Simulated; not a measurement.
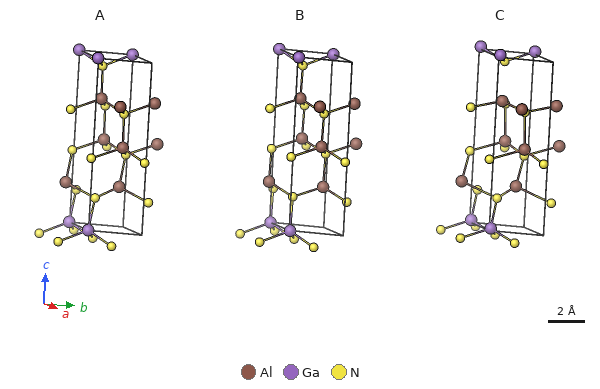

3 geometries from one relaxation of crystalline Al3GaN4 (built on the Mn3CdTe4-160 type type), in shuffled order. The picture is a ball-and-stick view of the cell of the calculation, reduced to other axes, seen slightly off an axis. Lengths and directions refer to the drawn axes.

Case: shaken.

These are results of DFT, PBEsol, plane waves, PAW, not measurements. Settings: plane-wave cutoff 420 eV; k-point mesh 6 × 6 × 6; occupations fermi dirac; smearing width 0.05 eV; no spin polarisation; cell and atoms relaxed; force threshold 0.01 eV/Å; at most 120 steps.

### Order the frames from highest to lowest energy.

C, A, B. They are steps 0, 2, 10, at +1384 meV per atom, +171 meV per atom relative to the last. After 8 accepted moves (10 points after the start) the energy has fallen by 1384 meV per atom. Largest force component: 37 eV/Å at the start, 0.0021 eV/Å at the end. Pressure: 41.30 GPa at the start and −0.01 GPa at the end. At 2 points the geometry stayed and the basis and grid were re-selected for the new cell (energy shift of 0.2 meV per atom at most each time). An Al atom moves most relative to the cell: 0.49 Å along [−2 3 0]. By element the largest moves are Al 0.49 Å, N 0.31 Å, Ga 0.16 Å. The volume changes by −0.6 %, with a 3.126 → 3.117 Å (−0.3 %), b 3.125 → 3.117 Å (−0.3 %), c 10.326 → 10.337 Å (+0.1 %), α 89.5° → 90.0°. Some distances before and after: Al–N 1.279 → 1.900 Å, Al–N 2.468 → 1.900 Å, Al–N 2.315 → 1.900 Å, Al–N 2.252 → 1.886 Å. New near contacts form, among them: Al–N (2.47 → 1.90 Å). Among the angles between lasting bonds that change: N–Al–N 136.2° → 108.7°, Al–N–Ga 133.3° → 108.7°, N–Al–N 122.3° → 109.8°. The space group (tolerance 0.01 Å) goes from P1 (No. 1) to R3m (No. 160). The run took 2.4 min on 4 threads of Intel(R) Xeon(R) Processor @ 2.50GHz (Skylake/Cascade Lake) (shared host), peak memory 0.57 GiB.
